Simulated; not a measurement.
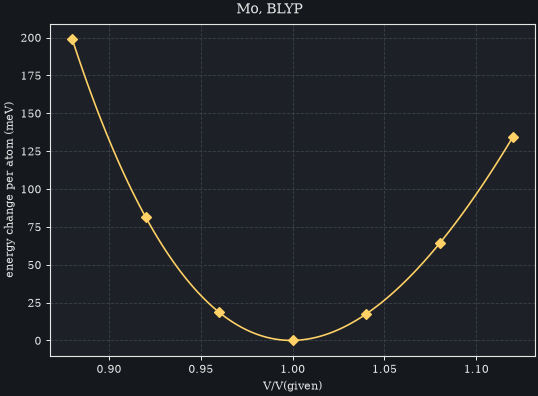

The picture above shows the energy change per atom against V/V(given) for Mo, space group P6_3/mmc (No. 194).

Cell as given: a = 2.805 Å, b = 2.805 Å, c = 9.825 Å, α = 90.00°, β = 90.00°, γ = 120.00°; 4 atoms.

Calculation: plane-wave DFT, scalar-relativistic PAW made under PBE with cores redone for the functional, no dispersion; the given relaxed cell is scaled uniformly, energy at zero smearing counts from the unscaled cell, pressure at the given Fermi-Dirac smearing is positive in compression. Level: BLYP, no spin polarisation.

- wave cutoff: 420 eV
- smearing width: 0.1 eV
- k mesh: 14×14×4

V(given) is 16.73 Å³/atom.

What equilibrium volume and bulk modulus follow from the curve?

Answer. A third-order Birch–Murnaghan fit gives V0 = 16.72 Å³/atom, B0 = 215 GPa and B′ = 4.2.

Run times: 7 timed runs behind this (BLYP equation of state; inputs of 4 atoms) needed 4.2 to 6.3 s of wall time each (median 4.6 s), on 2 threads of Arm Neoverse V1. The hosts were shared with other jobs. The program was a development build.
